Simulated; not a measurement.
This input was run:

```
crystal:
  lattice:
    - [0.0, 3.1945141882, 3.1945141882]
    - [3.1945141882, 0.0, 3.1945141882]
    - [3.1945141882, 3.1945141882, 0.0]
  atoms:
    - { symbol: Bi, position: [0.5, 0.5, 0.5] }
    - { symbol: Te, position: [0.0, 0.0, 0.0] }
basis:
  ecutwfc: 420
  ecutrho_ratio: 4
kpoints:
  mp_grid: { grid: [8, 8, 8] }
  band_path:
    path:
      - [[0.0, 0.0, 0.0], [0.5, 0.0, 0.5], [0.625, 0.25, 0.625]]
      - [[0.375, 0.375, 0.75], [0.0, 0.0, 0.0], [0.5, 0.5, 0.5], [0.5, 0.25, 0.75], [0.5, 0.0, 0.5]]
    npoints: 14
hamiltonian:
  xc: pbesol
scf:
  occupations: { method: gaussian, width: 0.05 }
output:
  forces: true
  stress: true
  eigenvalues: true
  populations: true
  dos: { projected: true, de: 0.02, nscf_kmesh: { grid: [12, 12, 12] } }
  bader: false
```

What will the band structure and density of states look like? The path is Γ–X–U|K–Γ–L–W–X.

A metal: 3 bands cross the Fermi level along this path. Bands cross the Fermi level on Γ–X, K–Γ, Γ–L, L–W and W–X, and not on X–U. At Γ the nearest levels lie 2.61 eV below and 2.26 eV above the Fermi level. The density of states at the Fermi level is about 1.8 per eV and cell (mean within 0.25 eV), or 0.88 per atom.

Spin-orbit coupling is left out, which matters for Bi.

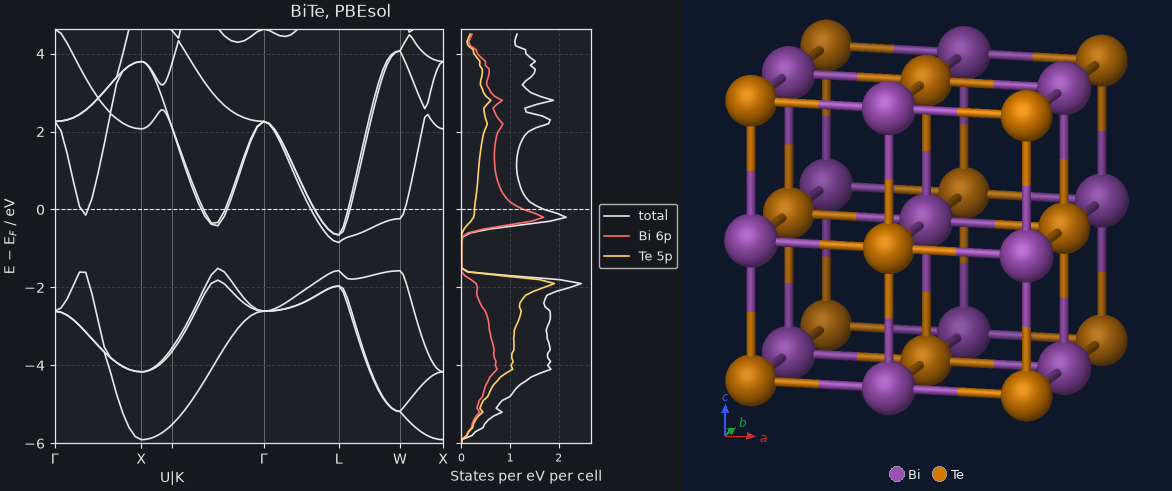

Band structure and density of states, beside the structure. Energies are counted from the Fermi level. The partial curves are projected on Löwdin-orthogonalised atomic shells.

Source: calculation with the program.

The PBEsol single point behind this (2 atoms in its input) took 4.1 s of wall time on 4 threads (processor not recorded). The program was a development build.
